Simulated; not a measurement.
## Electronic structure of InAs in real space

```
In As
1.0
     6.05830    0.00000    0.00000
     0.00000    0.00000   -6.05830
     0.00000    6.05830    0.00000
In As
4 4
Direct
  0.50000 0.50000 0.00000
  0.00000 0.50000 0.50000
  0.00000 0.00000 0.00000
  0.50000 0.00000 0.50000
  0.25000 0.75000 0.25000
  0.75000 0.75000 0.75000
  0.75000 0.25000 0.25000
  0.25000 0.25000 0.75000
```

Space group F-43m; a generated structure, not necessarily the stable one.

These are results of DFT r2SCAN, spin-orbit coupling, plane waves, PAW, not measurements.

The density is the valence pseudo-density of a PAW calculation; it isn't the true density close to the nuclei.

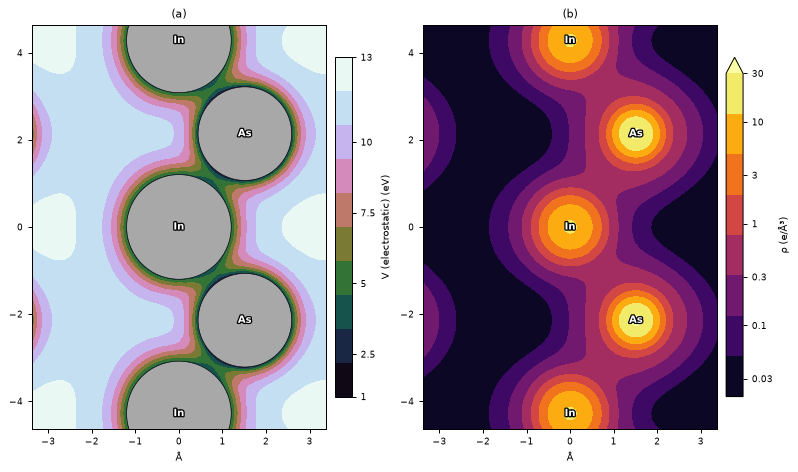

Figure 1. (a) electrostatic potential (local pseudopotential plus Hartree) felt by an electron; (b) valence electron density on the (011) plane of the conventional cell. Grey discs cover the atomic cores in the potential map.

**What do the fields say about this system?**

- The section cuts through In and As sites.
- In–As (2.62 Å): the density is about 0.42 e/Å³ at the midpoint.
- Between the atoms the lowest density in this plane is 0.01 e/Å³.
- Outside the cores the potential energy rises away from the atoms and is highest about 2.6 Å from the nearest atoms; its zero is arbitrary.

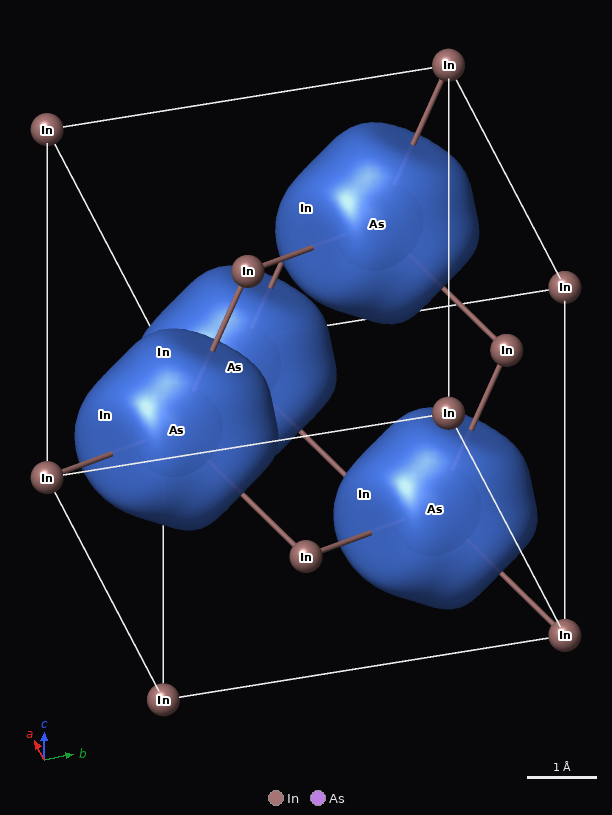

Figure 2. Isosurface of the ELF at 0.55 (blue), seen at an oblique angle. Core shells and regions of very low density are left out. Sticks mark near contacts.

**What do the ELF domains correspond to?**

The surface consists of four regions wrapped around As (the valence shell of each), counted in one cell of 8 atoms. Regions shared between cells count once.


In–As (2.62 Å): the ELF peaks at about 0.75 between the atoms (localised, covalent bonding).

Timing: the r2SCAN single point with spin-orbit coupling behind this (2 atoms in its input) took 8.4 s on 8 threads of Intel Xeon Platinum 8259CL (Skylake/Cascade Lake), with a peak memory of 1.1 GiB. The command was `dft run input.yaml --threads 8 --pin off --max-ram 16384MiB --backend cpu --events-out ev --progress --plain --runs-dir out`. The host was shared with other jobs. The program was a development build.
